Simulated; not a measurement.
System: Ni.

Input file:

```
crystal:
  lattice:
    - [-1.4002397442, 1.4002397442, 1.4002397442]
    - [1.4002397442, -1.4002397442, 1.4002397442]
    - [1.4002397442, 1.4002397442, -1.4002397442]
  atoms:
    - { symbol: Ni, position: [0.0, 0.0, 0.0], spin: 0.64 }
basis:
  ecutwfc: 500
kpoints:
  mp_grid: { grid: [22, 22, 22] }
  band_path:
    path:
      - [0.0, 0.0, 0.0]
      - [0.5, -0.5, 0.5]
      - [0.0, 0.0, 0.5]
      - [0.25, 0.25, 0.25]
    npoints: 1
hamiltonian:
  xc: r2scan
scf:
  occupations: { method: gaussian, width: 0.1 }
  n_extra_bands: 4
output:
  forces: true
  stress: true
  eigenvalues: true
  populations: true
  write_density: true
  write_potential: true
  elf: true
  volumetric_format: npy
magnetization:
  spin_polarized: true
```

Command:

```sh
dft run input.yaml --threads 1 --pin off --max-ram 2560MiB --backend cpu --events-out ev --progress --plain --runs-dir out
```

Below, planes, directions and counts refer to the conventional cell (a = 2.80 Å, b = 2.80 Å, c = 2.80 Å, α = 90.00°, β = 90.00°, γ = 90.00°).

Space group Im-3m; a generated structure, not necessarily the stable one; computed pressure about −7 GPa in this cell; spin-polarised.

These are results of DFT r2SCAN, scalar-relativistic, plane waves, PAW, not measurements.

**Predict the valence pseudo-density, electron localisation function and spin density between the atoms.**

Ni–Ni (2.43 Å): ρ is about 0.34 e/Å³ halfway; the ELF is about 0.25 at the midpoint (no shared electron pair shows on this line).
The spin density sits on Ni: +0.7 μB (×2) in one cell of 2 atoms: parallel moments, as they must be, since the calculation's own cell holds one magnetic site. The cell of the calculation (1 atoms) carries 0.7 μB of net spin moment.

**Does the calculation give a band gap?**

It has no gap at the Fermi level in this calculation.

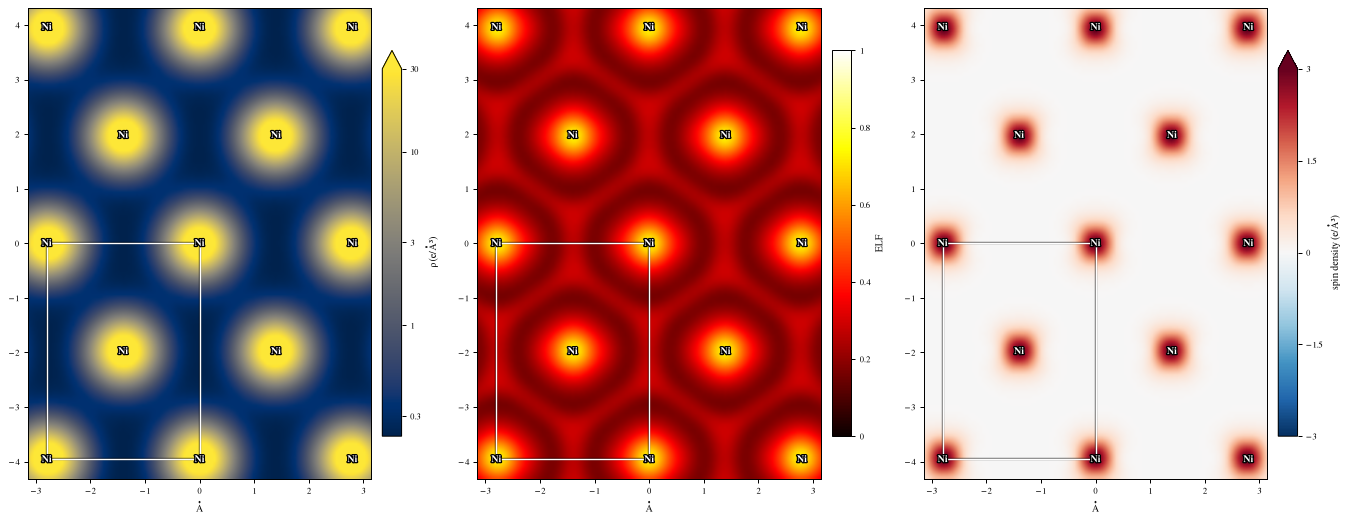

Computed valence pseudo-density, electron localisation function and spin density on the (110) plane of the conventional cell, in this order. 

Time and hardware: the run behind this took 9 s (wall time) on one thread of AMD EPYC 9R45 (Zen 5), with a peak memory of 0.48 GiB. The host was shared with other jobs. The program was a development build.
